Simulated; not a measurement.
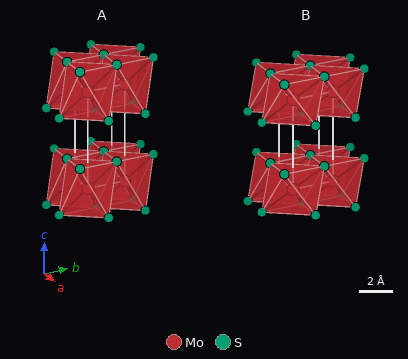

Two geometries of crystalline MoS2 (built on the ZrS2-164 type type), drawn at one scale. One is the start of a relaxation, the other its converged end. The picture is a polyhedral view of the cell of the calculation, seen slightly off an axis.

All numbers below come from DFT, PBEsol, plane waves, PAW. Settings: plane-wave cutoff 420 eV; k-point mesh 9 × 9 × 4; occupations fermi dirac; smearing width 0.03 eV; no spin polarisation; cell and atoms relaxed; force threshold 0.01 eV/Å; at most 120 steps.

Question: Which of the two is the end point?

Answer: Structure A is the relaxed one. After 6 accepted moves (7 points after the start) the energy has fallen by 0.532 eV per cell of the calculation. The largest force component goes from 1.5 to 0.0012 eV/Å. Pressure: 0.58 GPa at the start and 0.02 GPa at the end. The SCF was repeated once at an unchanged geometry on a basis and grid sized afresh for the cell, which shifted the energy by 0.1 meV per cell of the calculation at most. The largest moves relative to the cell, 0.14 Å, are those of S atoms. Mo stays in place. The drawn cell changes as follows: a = b 3.425 → 3.150 Å (−8.0 %), c 5.604 → 6.054 Å (+8.0 %); the volume changes by −8.6 %. Near-neighbour distances that change, for instance: Mo–S 2.385 → 2.409 Å. Bond angles that change, for instance: S–Mo–S 91.8° → 81.7°, Mo–S–Mo 91.8° → 81.7°, S–Mo–S 88.2° → 98.3°. The space group stays P-3m1 (No. 164).

Cost: the PBEsol relaxation behind this (3 atoms in its input) took 9 s on 2 threads of AMD EPYC 7R13 (Zen 3), with a peak memory of 0.4 GiB. Launch command: `dft run input.yaml --threads 2 --pin off --max-ram 29491MiB --backend cpu --events-out ev --progress --plain --runs-dir out`. The host was shared with other jobs. The program was a development build.
